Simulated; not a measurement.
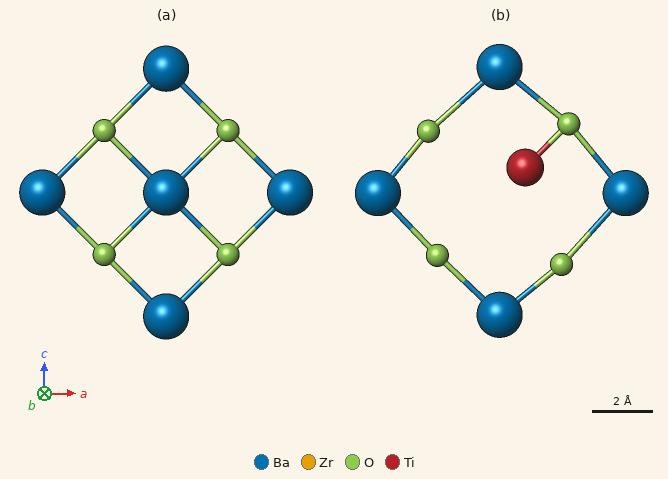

Left: perfect BaZrO3. Right: the same region with one point defect, after relaxing the atoms in a supercell of 40 sites. The picture is a ball-and-stick view of the atoms within 5.4 Å of one point, in a slice 3.4 Å thick across the line of sight, seen along the b axis.

All numbers below come from DFT, PBEsol, PAW, plane waves. Set-up: plane-wave cutoff 420 eV; k-point mesh 1 × 1 × 1; mesh shifted by (0.25, 0.25, 0.25); collinear spin. Fermi-Dirac smearing of 0.01 eV. A uniform background neutralises the charged cell. The axes drawn are those of the host's conventional cell.

> What kind of defect was made?

A barium atom is replaced by titanium.

The charge state of the cell is −1.

> What does the relaxation do around it?

In the host the Ba atom has 12 O at 2.96 Å; the Ti atom ends with 5 O at 2.08 to 2.25 Å. Of the host's atoms, an oxygen atom moves furthest from its site, by 0.43 Å. The Ti atom itself moves about 1.20 Å from where it was put, the exact value depending on how a shift of the host is counted. The cell's net moment is 3.00 μB.

Limits of the set-up: the periodic images lie only 8.4 Å apart, so the values are limited by the cell's size; the cell is charged, on a uniform background, and energies carry no finite-size correction.

A run of the PBEsol relaxation behind this (40 atoms in its input) took 14 s of wall time on one NVIDIA GB200 GPU, with 8 threads of Arm Neoverse V2. Command: `dft run in.yaml --threads 8 --pin off --max-ram 118750MiB --runs-dir r --events-out ev --progress --plain --backend cuda --devices 0, --max-vram 170GiB`. The machine was shared with other jobs. The program was a development build.
